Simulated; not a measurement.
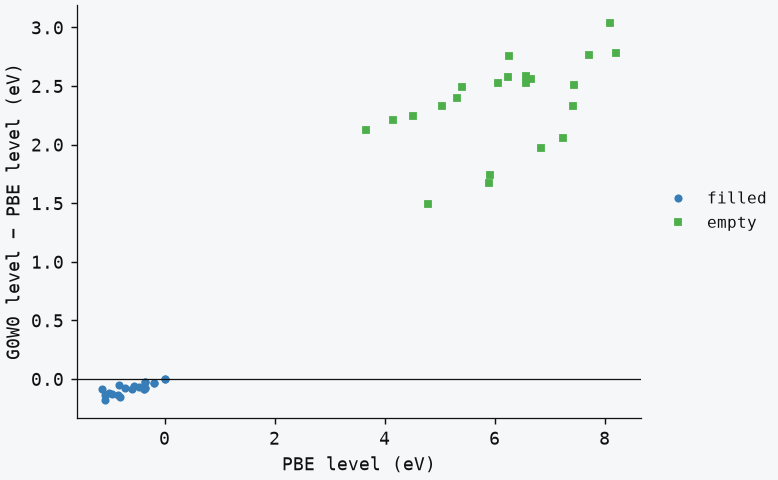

Change of each level from PBE to G0W0 against its PBE energy, both sets counted from their own valence top.

System: rocksalt CaO, space group Fm-3m (No. 225), 2 atoms in the primitive cell, relaxed with r2SCAN; cubic a = 4.795 Å. Starting point: PBE, built-in PAW set, no spin polarisation, no spin-orbit coupling, 6×6×6 k mesh, 420 eV cutoff, fixed occupations. Many-body step: G0W0 with empty bands 82, screening cutoff 120 eV and frequency treatment contour deformation.

Q: By how much does the gap open?

A: Over the k points that were corrected, the smallest gap goes from 3.65 eV in PBE (Γ to X) to 5.78 eV in G0W0 (Γ to X), a change of +2.13 eV (+58 %).

Q: What are the quasiparticle weights at the band edges?

A: The quasiparticle weight (renormalisation factor) lies between 0.75 and 0.83 for the top filled and first empty levels.

Q: Is the correction a rigid shift of the empty levels?

A: Counted from the valence top, the lowest empty level moves by +2.13 eV at X, +2.21 eV at (0.00, 0.33, 0.33) and +1.49 eV at Γ; over the 11 points that were corrected the shifts run from +1.49 to +2.56 eV: a spread of 1.07 eV on a mean of 2.21 eV, so one scissor shift doesn't describe this level. Only two empty levels a point were corrected, so a higher one could drop under them. The top filled level also moves against the valence top, by −0.15 eV at (0.17, −0.50, −0.33).

| k point | PBE direct gap (eV) | G0W0 direct gap (eV) |
| --- | --- | --- |
| X | 4.02 | 6.23 |
| (0.00, 0.33, 0.33) | 4.51 | 6.79 |
| Γ | 4.79 | 6.28 |

Bands, cutoffs and mesh are finite, so these values aren't at the basis limit.

The run behind this (2 atoms in its input) took 8.9 s of wall time on 4 threads of Arm Neoverse V2, with a peak memory of 0.3 GiB. The command was `dft run input.yaml --threads 4 --pin off --max-ram 7372MiB --backend cpu --events-out ev --progress --plain --runs-dir out`. The host was shared with other jobs. The program was a development build.
